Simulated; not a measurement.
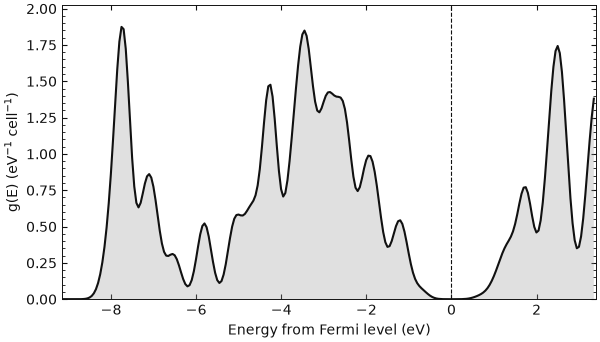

Density of states of GaAs, space group I-4m2 (No. 119), 2 atoms in the cell, zincblende type, uniaxial (z) strain −1.0%. DFT, HSE06, plane waves, PAW, no spin polarisation, 6×6×6 k mesh, 420 eV cutoff. Energies are counted from the Fermi level, put mid-gap where there is a gap. The curve is built from the levels of the k mesh with Gaussians 0.4 eV wide, which also blur the band edges.

There is a gap; over the k points computed it is 1.41 eV (direct among those points). The upper group of valence states starts about 7.5 eV under the valence-band top (which lies at −0.7 eV on this axis), with a gap beneath it; it holds about 6 electrons a cell.

The HSE06 single point behind this (2 atoms in its input) needed 29 s on one NVIDIA H100 GPU, with 2 threads of AMD EPYC 7R13 (Zen 3). The host was shared, so the time is rough. The program was a development build.
